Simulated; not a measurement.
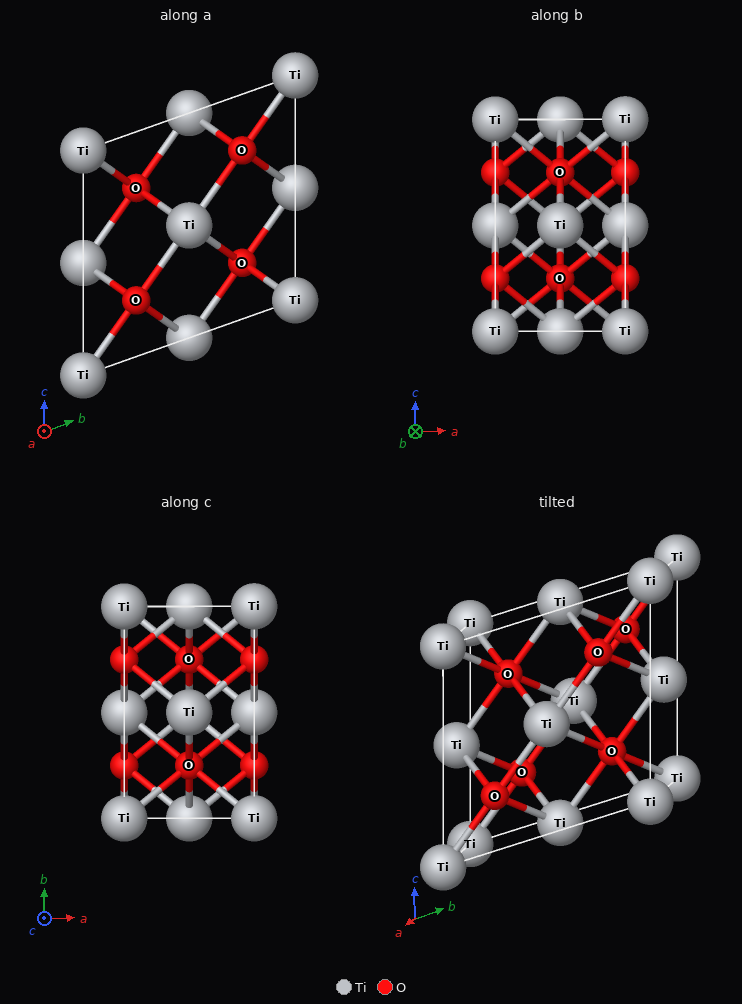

We look at a ball-and-stick model of the crystal along the a axis, along the b axis, along the c axis and slightly off an axis. The frame is the unit cell; atoms at its boundary are shown with their periodic copies.

Lattice parameters: a = 3.0299 Å, b = 5.2415 Å, c = 5.2415 Å, α = 70.479°, β = 89.878°, γ = 89.878°.

> Write down what is shown as a CIF in P1 with every atom of the cell.

```cif
data_structure
_symmetry_space_group_name_H-M 'P 1'
_symmetry_Int_Tables_number 1
_cell_length_a 3.0299
_cell_length_b 5.2415
_cell_length_c 5.2415
_cell_angle_alpha 70.479
_cell_angle_beta 89.878
_cell_angle_gamma 89.878
_cell_volume 78.45
loop_
_atom_site_label
_atom_site_type_symbol
_atom_site_fract_x
_atom_site_fract_y
_atom_site_fract_z
_atom_site_occupancy
Ti1 Ti 0.0000 0.0000 0.0000 1
Ti2 Ti 0.5000 0.0000 0.5000 1
Ti3 Ti 0.5000 0.5000 0.0000 1
Ti4 Ti 0.0000 0.5000 0.5000 1
O1 O 0.0000 0.2500 0.2500 1
O2 O 0.5000 0.2500 0.7500 1
O3 O 0.5000 0.7500 0.2500 1
O4 O 0.0000 0.7500 0.7500 1
```

The structure was taken from a textbook structure type filled with these elements (whether it is the usual form wasn't checked). Earlier steps of the study may have refined or changed the cell and positions. It was run through an electronic-structure code as a DFT input.

A run of the PBE single point behind this (8 atoms in its input) took 10 s (wall time) on one thread of Intel Xeon 6975P-C (Granite Rapids), with a peak memory of 0.52 GiB. Launch command: `dft run input.yaml --threads 1 --pin off --max-ram 2560MiB --backend cpu --events-out ev --progress --plain --runs-dir out`. The host was shared, and the program was a development build.
